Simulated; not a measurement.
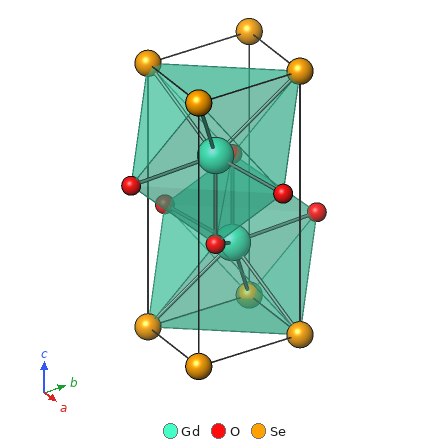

System: Gd₂SeO₂, space group P-3m1 (No. 164) (cell built by us, not taken from a database). The picture shows the cell.

The given structure:
```yaml
crystal:
  lattice:
    - [3.91547, 0.00000, 0.00000]
    - [-1.95773, 3.39089, 0.00000]
    - [0.00000, 0.00000, 6.92701]
  atoms:
    - { symbol: Gd, position: [0.33333, 0.66667, 0.28964] }
    - { symbol: Gd, position: [0.66667, 0.33333, 0.71036] }
    - { symbol: O, position: [0.33333, 0.66667, 0.62570] }
    - { symbol: O, position: [0.66667, 0.33333, 0.37430] }
    - { symbol: Se, position: [0.00000, 0.00000, 0.00000] }
```

One of the inputs:
```
crystal:
  lattice:
    - [3.9154673139, 0.0, 0.0]
    - [-1.957733657, 3.3908941615, 0.0]
    - [0.0, 0.0, 6.9270145904]
  atoms:
    - { symbol: Gd, position: [0.3333333333, 0.6666666667, 0.2896399659], spin: 7.0 }
    - { symbol: Gd, position: [0.6666666667, 0.3333333333, 0.7103600341], spin: -7.0 }
    - { symbol: O, position: [0.3333333333, 0.6666666667, 0.6257032843] }
    - { symbol: O, position: [0.6666666667, 0.3333333333, 0.3742967157] }
    - { symbol: Se, position: [0.0, 0.0, 0.0] }
basis:
  ecutwfc: 420
  ecutrho_ratio: 4
kpoints:
  mp_grid: { grid: [6, 6, 4] }
hamiltonian:
  xc: pbe
  hubbard: { sites: [{ species: Gd, l: f, u_eff: 6.0 }] }
scf:
  occupations: { method: gaussian, width: 0.05 }
  lower_state_search: "off"
output:
  forces: true
  stress: true
  eigenvalues: true
  populations: true
  hubbard: { sites: [{ species: Gd, l: f }] }
  write_density: true
  write_potential: true
  elf: true
  volumetric_format: npy
magnetization:
  spin_polarized: true
checkpoint:
  read: start.run
  write: ck
  compress: false
  write_wavefunctions: false
  write_every: 100000
```

Run as:
```bash
dft run input.yaml --threads 4 --pin off --max-ram 8192MiB --backend cpu --events-out ev --progress --plain --runs-dir out
```

Calculation: plane-wave density functional theory, PAW datasets, Gaussian smearing 0.05 eV: magnetic starts at the geometry given; energies counted from the first row's state on a like mesh; signs (u up, d down) over the magnetic atoms in order. Level: PBE+U, collinear spin. Hubbard U_eff: Gd 6 eV.

PAW set soft_2; wave cutoff 420 eV; k mesh of first row 6×6×4.

Key: 1 = ferromagnetic (signs uu); 2 = no spin polarisation; 3 = antiferromagnetic in the cell (signs ud); 4 = small parallel starting moments (signs uu).

What does the calculation give for the energy relative to the first start of each magnetic start?

Among these starts the lowest is no. 3, at −1 meV/atom; the next, no. 1, is 1 meV/atom higher.

| magnetic start | energy relative to the first start (meV/atom) | largest moment (μB) | pressure (GPa) | gap on the k mesh (eV) |
| --- | --- | --- | --- | --- |
| no. 1 | 0 | 6.869 | 0.01 | 1.929 |
| no. 2 | 3970 | 0.000 | 1.62 | 0.000 |
| no. 3 | −1 | 6.872 | −0.01 | 2.205 |
| no. 4 | 0 | 6.869 | 0.01 | 1.929 |

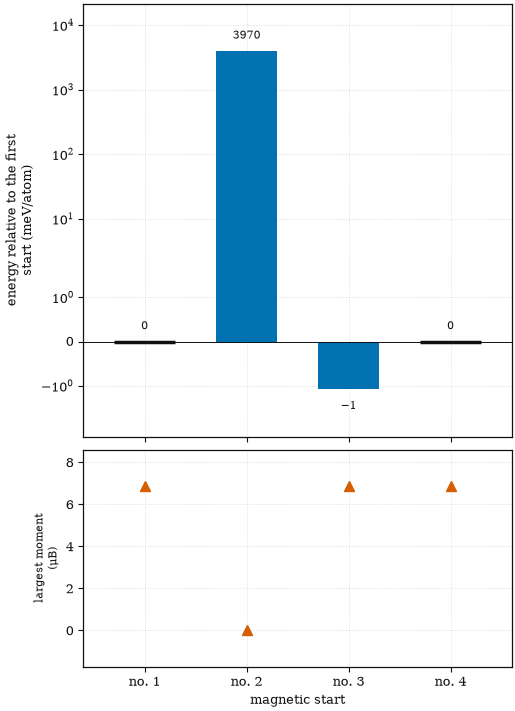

The energy axis is linear near zero and logarithmic beyond.

Wall time of the runs with 5 atoms in the input, where recorded: PBE+U fixed-volume relaxation, 6.9 s; PBE+U single point (3 runs), 4.2 to 8.9 s each. They ran on 4 threads of Arm Neoverse V1. The times give a sense of scale, and aren't a controlled comparison. The hosts were shared, so the times are rough. The program was a development build.
